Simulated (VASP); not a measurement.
HgSe (2 atoms in the cell), run with VASP.

INCAR
```
ENCUT = 520.000000
SIGMA = 0.020000
EDIFF = 1.00e-07
GGA = PE
PREC = Accurate
IBRION = -1
ISIF = 2
ISMEAR = -1
NSW = 0
LASPH = .TRUE.
LCHARG = .FALSE.
LWAVE = .FALSE.
LREAL = .FALSE.
NELM = 52
NBANDS = 9
```

KPOINTS
```
KPOINTS created by Atomic Simulation Environment
0
Gamma
8 8 8
0 0 0
```

POSCAR
```
Hg Se
 1.0000000000000000
     0.0000000000000000    3.0617384462000001    3.0617384462000001
     3.0617384462000001    0.0000000000000000    3.0617384462000001
     3.0617384462000001    3.0617384462000001    0.0000000000000000
 Hg  Se
   1   1
Cartesian
  0.0000000000000000  0.0000000000000000  0.0000000000000000
  1.5308692230999998  1.5308692230999998  1.5308692230999998
```

> Will this run converge, and how?

The run converged; it took 14 steps. The energy change comes down, with one marked jump up, by a factor of about 8, at step 6. The jump at step 6 comes where the charge density, held fixed for the first 5 steps, starts to be updated. The input holds an odd setting (too few bands). The SCF closed; whether the result suffers can't be told from this run alone.

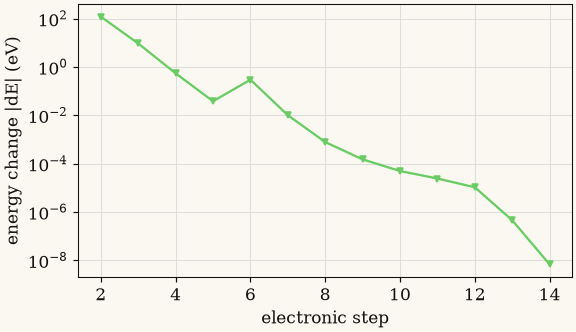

Electronic steps of a calculation: energy change |dE|.

Timing: the VASP run behind this (2 atoms in its input) needed 9.2 s of wall time on one MPI rank of Intel Xeon Platinum 8488C. The command was `mpirun -np 1 vasp_std`. The host was shared, so the time is rough.
